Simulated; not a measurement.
# YSn$_{3}$: a changed input and its effect

System: YSn$_{3}$ (P1, 4 atoms in the cell).
Method of run A: DFT, PBEsol, plane waves, PAW, no spin polarisation.

The structure is a generated one, with these elements put on the sites of a known structure type; it need not be a known phase. Text and figures count atoms from 1; the logs count them from 0 in places.

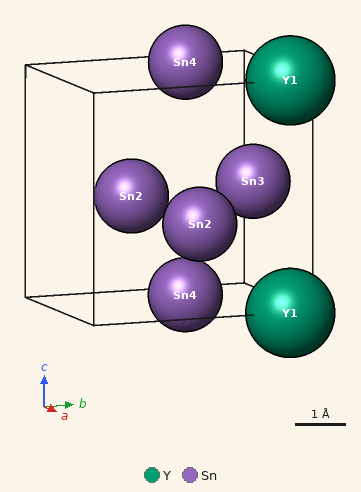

The structure (spheres-only view of the cell of the calculation, seen slightly off an axis; atoms are numbered from 1 in the order of the input).

Input, run A:
```yaml
crystal:
  lattice:
    - [4.66245466, -0.04873723, 0.0065938]
    - [-0.04873723, 4.69492151, 0.05124192]
    - [0.0065938, 0.05124192, 4.76749888]
  atoms:
    - { symbol: "Y", position: [0.942762, 0.91615, 0.990584] }
    - { symbol: Sn, position: [0.983716, 0.489619, 0.403781] }
    - { symbol: Sn, position: [0.410323, 0.911781, 0.492487] }
    - { symbol: Sn, position: [0.498528, 0.575208, 0.036359] }
kpoints:
  mp_grid: { grid: [4, 4, 4], shift: [0.0, 0.5, 0.0] }
magnetization:
  spin_polarized: false
scf:
  occupations: { method: fermi_dirac }
hamiltonian:
  pseudopotentials: { kind: paw }
  xc: pbesol
basis:
  ecutwfc: 420
  ecutrho_ratio: 6
output:
  forces: true
  stress: true
  eigenvalues: true
```

Launched with:
```bash
dft run input.yaml --threads 1 --pin off --max-ram 2560MiB --backend cpu --events-out ev --progress --plain --runs-dir out
```

Hardware: 1 thread of Arm Neoverse V2, 24 GiB of memory available, shared host.

Output, shortened to warnings, some set-up lines, iterations and results (run A):
```
Basis set: ecut = 420 eV, 2033 PW (Γ), exchange–correlation on 80×80×80 points (8 copies of the dense FFT grid, shifted against one another)
Symmetry: 1 space group operations
k-points: 32 of 64 (time reversal used)
Initial density: superposition of atomic densities (neutral atoms: chi_scale 0, normalization atom), corrected by the library's trained network
[...]
SCF iter   1: F=—  HF=-21644.017083 eV  |F-HF|=—  |Δ(HF+E_count)|=         —  Δρ=3.92e-3  dr2=1.36e-2  ethr=1.77e-3  ⟨swp⟩=6.2  Hψ=4328  notcnv=0
SCF iter   2: F=—  HF=-21644.014784 eV  |F-HF|=—  |Δ(HF+E_count)|=   2.30e-3  Δρ=2.06e-3  dr2=4.50e-3  ethr=2.57e-5  ⟨swp⟩=2.8  Hψ=2112  notcnv=0
SCF iter   3: F=—  HF=-21644.013946 eV  |F-HF|=—  |Δ(HF+E_count)|=   8.39e-4  Δρ=4.80e-4  dr2=4.13e-4  ethr=8.49e-6  ⟨swp⟩=3.0  Hψ=1884  notcnv=0
SCF iter   4: F=—  HF=-21644.013886 eV  |F-HF|=—  |Δ(HF+E_count)|=   5.96e-5  Δρ=1.21e-4  dr2=2.59e-5  ethr=7.79e-7  ⟨swp⟩=2.0  Hψ=1196  notcnv=0
SCF iter   5: F=—  HF=-21644.013884 eV  |F-HF|=—  |Δ(HF+E_count)|=   1.55e-6  Δρ=3.28e-5  dr2=1.70e-6  ethr=4.88e-8  ⟨swp⟩=2.1  Hψ=1340  notcnv=0
SCF iter   6: F=—  HF=-21644.013884 eV  |F-HF|=—  |Δ(HF+E_count)|=   1.30e-7  Δρ=1.11e-5  dr2=2.06e-7  ethr=3.21e-9  ⟨swp⟩=2.0  Hψ=1761  notcnv=0
SCF iter   7: F=-21644.013884 eV  HF=-21644.013884 eV  |F-HF|=8.25e-9  |Δ(HF+E_count)|=   6.20e-8  Δρ=3.48e-6  dr2=2.24e-8  ethr=1.89e-10  ⟨swp⟩=6.7  Hψ=3948  notcnv=0
SCF 1 converged in 7 iterations: F = -21644.013884 eV  dr2 = 2.24e-8
SCF converged after 7 iterations
Free energy (F): -21644.013884 eV
Harris-Foulkes:  -21644.013884 eV  (|F-HF|=8.25e-9)
Internal energy: -21643.929347 eV  (E = F + TS)
E sigma→0 (E₀):  -21643.971616 eV
Entropy (-TS):   -0.084537 eV (-21.134 meV/atom)
Fermi energy:    11.712084 eV
--- Per-component energies (eV) ---
  E_band       = -318.413095
  E_kinetic    = 878.254583
  E_local      = -3351.123474  (includes V_loc(G=0)·N_el)
  E_nonlocal   = -39.187545
  E_hartree    = 1904.065661
  E_xc         = -1314.974137
  E_vxc        = -496.177144  (∫ρ·V_xc dr)
  E_paw        = -14968.564882  (= ΣΔE_a)
  E_vpaw       = -1118.312311  (= ΣTr[D̂ρ^β])
  E_aug_tail   = 0.000001  (compensation charges beyond the density's cutoff)
  E_ewald      = -4753.402847
  E_core_change = 1.003292  (= ΣΔE_core)
  E_smearing   = -0.084537  (= −TS)
  E_closure    = 0.000000  (closes the sum)
  Σ components = -21644.013884   (vs F -21644.013884, Δ=0.00e0)
--- Forces (eV/Å), atoms counted from 1 ---
  atom   1  Y      1.88652447     3.95025987    -1.88989417
  atom   2  Sn    -0.13939606    -2.43226193     2.31780078
  atom   3  Sn     0.79846015     2.20200336     0.91557181
  atom   4  Sn    -2.54556573    -3.71997573    -1.34351864
  max |Σ_I F_I| component: 4.02e-5 eV/Å
--- Stress (GPa, compression-positive) ---
       12.843080       5.911597       1.437615
        5.911595      10.661200      -2.653854
        1.437614      -2.653855       7.252187
  P = ⅓ Tr σ = 10.2522 GPa (102.522 kbar)
```

For run B the input was changed thus:
```diff
-  occupations: { method: fermi_dirac }
+  occupations: { method: tetrahedron }
-  ecutrho_ratio: 6
```

Predict how the results change.

The energy of run B (smearing taken to zero) is 2.2 meV per atom lower, the joint effect of these numerical settings, which can't be told apart here. The largest force goes from 4.768 to 4.818 eV/Å. The number of SCF iterations is the same.

Output, shortened to warnings, some set-up lines, iterations and results (run B):
```
Warning: output.forces, output.stress, relax.cell or npt_langevin: where a Kohn–Sham band that disperses or a degenerate level is filled in part under the method tetrahedron, the forces or the stress that this run publishes need not agree with its energy (scf.occupations.method in the input reference, under Limitations); prefer a smearing scheme for the forces or the stress
Basis set: ecut = 420 eV, 2033 PW (Γ), exchange–correlation on 64×64×64 points (8 copies of the dense FFT grid, shifted against one another)
Symmetry: 1 space group operations
k-points: 32 of 64 (time reversal used)
Initial density: superposition of atomic densities (neutral atoms: chi_scale 0, normalization atom), corrected by the library's trained network
[...]
SCF iter   1: F=—  HF=-21643.983933 eV  |F-HF|=—  |Δ(HF+E_count)|=         —  Δρ=3.99e-3  dr2=1.59e-2  ethr=1.77e-3  ⟨swp⟩=6.7  Hψ=4584  notcnv=0
SCF iter   2: F=—  HF=-21643.981477 eV  |F-HF|=—  |Δ(HF+E_count)|=   2.46e-3  Δρ=2.10e-3  dr2=5.17e-3  ethr=2.99e-5  ⟨swp⟩=3.0  Hψ=2299  notcnv=0  defer=51
SCF iter   3: F=—  HF=-21643.980595 eV  |F-HF|=—  |Δ(HF+E_count)|=   8.82e-4  Δρ=4.81e-4  dr2=4.37e-4  ethr=9.75e-6  ⟨swp⟩=3.0  Hψ=1977  notcnv=0  defer=51
SCF iter   4: F=—  HF=-21643.980562 eV  |F-HF|=—  |Δ(HF+E_count)|=   3.36e-5  Δρ=1.24e-4  dr2=2.69e-5  ethr=8.25e-7  ⟨swp⟩=2.3  Hψ=1374  notcnv=0  defer=51
SCF iter   5: F=—  HF=-21643.980561 eV  |F-HF|=—  |Δ(HF+E_count)|=   6.73e-7  Δρ=3.47e-5  dr2=1.84e-6  ethr=5.08e-8  ⟨swp⟩=2.2  Hψ=1521  notcnv=0  defer=51
SCF iter   6: F=—  HF=-21643.980562 eV  |F-HF|=—  |Δ(HF+E_count)|=   8.87e-7  Δρ=1.18e-5  dr2=2.35e-7  ethr=3.47e-9  ⟨swp⟩=2.4  Hψ=1898  notcnv=0  defer=51
SCF iter   7: F=-21643.980561 eV  HF=-21643.980561 eV  |F-HF|=8.36e-9  |Δ(HF+E_count)|=   7.48e-7  Δρ=3.61e-6  dr2=2.42e-8  ethr=1.89e-10  ⟨swp⟩=7.5  Hψ=3939  notcnv=0
SCF 1 converged in 7 iterations: F = -21643.980561 eV  dr2 = 2.42e-8
SCF converged after 7 iterations
Stability not checked: this state was not tested for a lower state beside it, because cold or Methfessel-Paxton smearing, or corrected tetrahedra, fill the levels in a way that the test cannot read (fill_not_monotonic; see scf.lower_state_search)
Free energy (F): -21643.980561 eV
Harris-Foulkes:  -21643.980561 eV  (|F-HF|=8.36e-9)
Internal energy: -21643.978756 eV  (E = F + TS)
E sigma→0 (E₀):  -21643.980561 eV
Entropy (-TS):   -0.001805 eV (-0.451 meV/atom)
Fermi energy:    11.703668 eV
--- Per-component energies (eV) ---
  E_band       = -318.505659
  E_kinetic    = 878.189879
  E_local      = -3351.052124  (includes V_loc(G=0)·N_el)
  E_nonlocal   = -39.207118
  E_hartree    = 1904.013026
  E_xc         = -1314.983288
  E_vxc        = -496.187010  (∫ρ·V_xc dr)
  E_paw        = -14968.539578  (= ΣΔE_a)
  E_vpaw       = -1118.276549  (= ΣTr[D̂ρ^β])
  E_aug_tail   = 0.000001  (compensation charges beyond the density's cutoff)
  E_ewald      = -4753.402847
  E_core_change = 1.003292  (= ΣΔE_core)
  E_smearing   = -0.001805  (= −TS)
  E_closure    = 0.000000  (closes the sum)
  Σ components = -21643.980561   (vs F -21643.980561, Δ=0.00e0)
--- Forces (eV/Å), atoms counted from 1 ---
  atom   1  Y      1.89331105     3.98559593    -1.93550398
  atom   2  Sn    -0.11733961    -2.43744240     2.33775597
  atom   3  Sn     0.77384359     2.21083147     0.94320022
  atom   4  Sn    -2.54978688    -3.75895919    -1.34548226
  max |Σ_I F_I| component: 3.01e-5 eV/Å
--- Stress (GPa, compression-positive) ---
       12.561199       5.991444       1.474807
        5.991443      10.689185      -2.701661
        1.474806      -2.701662       7.345556
  P = ⅓ Tr σ = 10.1986 GPa (101.986 kbar)
```

The two runs side by side:

```csv
quantity,run A,run B
outcome,converged,converged
free energy per atom (eV),−5411.0035,−5410.9951
"energy per atom, smearing taken to zero (eV)",−5410.9929,−5410.9951
pressure (GPa),10.25,10.20
largest force (eV/Å),4.768,4.818
SCF iterations,7,7
irreducible k-points,32,32
plane waves at Γ,2033,2033
wall time (shared host),8.2 s,8.2 s
```

For run A: The cell is under a pressure of 10.3 GPa at this level, so it is not at its equilibrium volume. For run B: Warnings: forces and stress from tetrahedron occupations may miss the slope of the energy. The cell is under a pressure of 10.2 GPa at this level, so it is not at its equilibrium volume.
